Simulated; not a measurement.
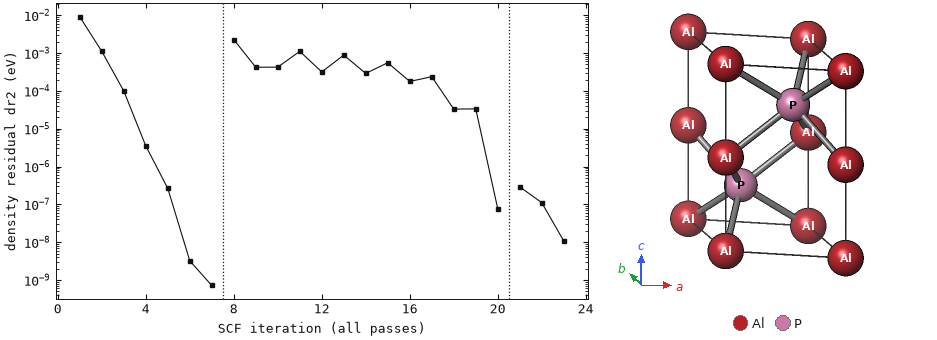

Beside the plot: the structure in its conventional cell.

The plot shows the SCF iterations of a calculation: density residual dr2. The run starts with a semilocal functional; after that each stretch between dotted lines is one SCF of the hybrid functional between two exact rebuilds of the exchange operator by the outer loop. The starting density is a sum of atomic densities corrected by a trained network.

AlP (4 atoms in the cell), run with an electronic-structure code.

```
crystal:
  lattice:
    - [3.5985835822, 0.0, 0.0]
    - [-1.7992917911, 3.1164647999, 0.0]
    - [0.0, 0.0, 5.7012315952]
  atoms:
    - { symbol: Al, position: [0.0, 0.0, 0.0] }
    - { symbol: Al, position: [0.0, 0.0, 0.5] }
    - { symbol: P, position: [0.3333333333, 0.6666666667, 0.25] }
    - { symbol: P, position: [0.6666666667, 0.3333333333, 0.75] }
kpoints:
  mp_grid: { grid: [6, 6, 2] }
hamiltonian:
  xc: { exchange: pbe, correlation: pbe, exx: { coeff: 0.05 } }
scf:
  occupations: { method: fermi_dirac, width: 0.02 }
  n_extra_bands: 5
output:
  forces: true
  stress: true
  eigenvalues: true
```

Run as:
```bash
dft run input.yaml --threads 4 --pin off --max-ram 3686MiB --backend cpu --events-out ev --progress --plain --runs-dir out
```

Did the calculation converge?

Answer. The run converged; it took 23 iterations in all. There are 3 passes, of 7, 13 and 3 iterations. In pass 2, the residual falls unevenly and jumps up by a factor of two or more twice on the way down.

Read the residual at the first and at the last step drawn.

Answer. It starts near 9 × 10⁻³ and ends near 10⁻⁸ eV.

A run of the calculation behind this (4 atoms in its input) took 14 s of wall time on 4 threads of Arm Neoverse N1, with a peak memory of 0.82 GiB. The host was shared with other jobs. The program was a development build.
